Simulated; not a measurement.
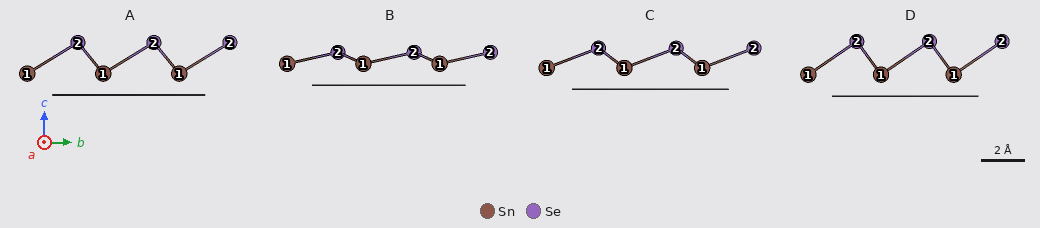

4 geometries from one relaxation of a slab of composition SnSe (coarse preliminary run), in shuffled order. Style: ball-and-stick. Shown: the 2 × 2 repeat of the cell, outlined in the plane, without the vacuum, along the a axis.

Computed with DFT PBE, scalar-relativistic, plane waves, PAW. Settings: plane-wave cutoff 420 eV; k-point mesh 6 × 6 × 1; occupations gaussian; smearing width 0.1 eV; no spin polarisation; cell and atoms relaxed; force threshold 0.05 eV/Å; at most 80 steps.

Q: Order the frames from highest to lowest energy.

A: B, C, A, D. They are steps 0, 1, 5, 9, at +2.167 eV per cell of the calculation, +0.776 eV per cell of the calculation, +49.5 meV per cell of the calculation relative to the last. After 8 accepted moves (9 points after the start) the energy has fallen by 2.167 eV per cell of the calculation. The largest force component goes from 2.9 to 0.0023 eV/Å. At 1 point the geometry stayed and the basis and grid were re-selected for the new cell (energy shift of 0.7 meV per cell of the calculation at most each time). The largest moves relative to the cell and the layer's centre, 0.51 Å, are those of Sn1 and Se2. Sn1 goes along the normal (−c). By element the largest moves are Sn 0.51 Å, Se 0.51 Å. In the plane the drawn cell goes a 8.227 → 7.841 Å (−4.7 %), b 8.227 → 7.841 Å (−4.7 %). Near-neighbour distances that change, for instance: Sn1–Se2 2.435 → 2.744 Å. Bond angles that change, for instance: Se2–Sn1–Se2 115.3° → 91.2°, Sn1–Se2–Sn1 115.3° → 91.2°. The program noted that it reset the height of the cell.

A run of the PBE cell relaxation behind this (2 atoms in its input) took 18 s of wall time on 4 threads of Arm Neoverse V1, with a peak memory of 0.63 GiB. Command: `dft run input.yaml --threads 4 --pin off --max-ram 11264MiB --backend cpu --events-out ev --progress --plain --runs-dir out`. The host was shared, so the time is rough. The program was a development build.
